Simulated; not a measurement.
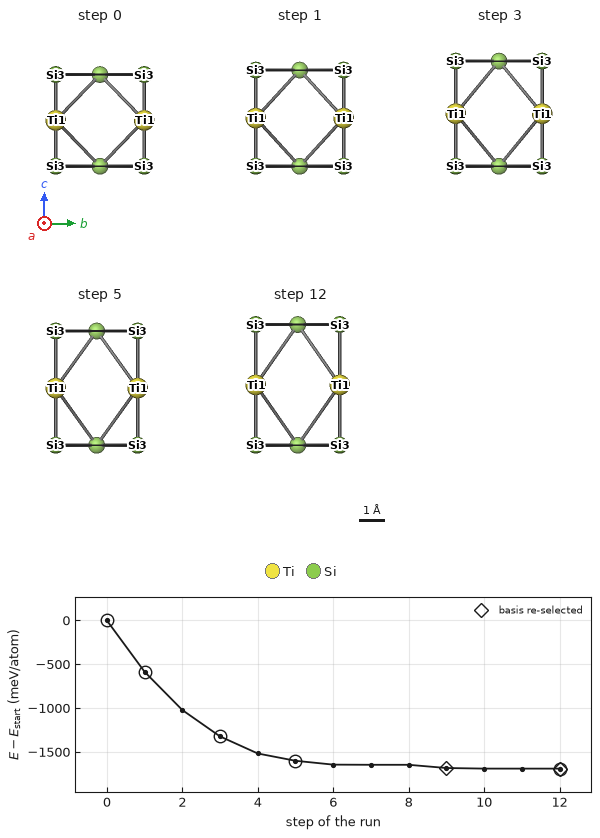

Frames of a relaxation of crystalline TiSi2 (a generated structure, set up in P4/mmm) (coarse preliminary run), marked on the history of the run. Style: ball-and-stick. Shown: the cell of the calculation, along the a axis.

The calculation used DFT PBE, scalar-relativistic, plane waves, PAW. (plane-wave cutoff 420 eV; k-point mesh 6 × 6 × 6; occupations gaussian; smearing width 0.1 eV; no spin polarisation; cell and atoms relaxed; force threshold 0.04 eV/Å; at most 70 steps)

Question: What happens along the run?

Answer: No atom moves by more than 0.005 Å relative to the cell. The drawn cell changes as follows: a = b 3.568 → 3.390 Å (−5.0 %), c 3.699 → 4.868 Å (+31.6 %); the volume changes by +18.8 %. Some distances before and after: Si–Ti 1.849 → 2.434 Å, Si–Ti 3.128 → 3.416 Å, Si–Si 2.523 → 2.397 Å. The space group stays P4/mmm (No. 123). Over 10 accepted moves (12 points after the start) the energy falls by 1689 meV per atom. All forces vanish by symmetry, so only the cell relaxes. The pressure goes from 37.27 to −0.04 GPa. At 2 points the geometry stayed and the basis and grid were re-selected for the new cell (energy shift of 36.6 meV per atom at most each time). Cost: 24 s on 1 thread of Arm Neoverse V1, on a shared host, peak memory 0.34 GiB. Energy changes below include the shifts from bases selected anew. From step 0 to 1: volume +3.6 %, energy −585 meV per atom. From step 1 to 3: volume +5.6 %, energy −737 meV per atom. From step 3 to 5: volume −2.5 %, energy −278 meV per atom. From step 5 to 12: volume +11.4 %, energy −89.4 meV per atom.

```csv
step,"E − E(0), meV/atom","pressure, GPa","volume, Å³/atom",note
0,0.00,37.27,15.699,
1,-585.29,26.24,16.261,
2,-1021.23,18.64,16.735,
3,-1322.29,12.22,17.172,
4,-1516.85,7.17,17.550,
5,-1600.04,10.34,16.741,
6,-1643.93,1.24,18.044,
7,-1645.77,0.08,18.210,
8,-1645.86,-0.02,18.218,
9,-1682.46,2.12,18.218,"same geometry, new basis"
10,-1689.18,0.18,18.599,
11,-1689.37,-0.04,18.646,
12,-1689.43,-0.04,18.646,"same geometry, new basis"
```
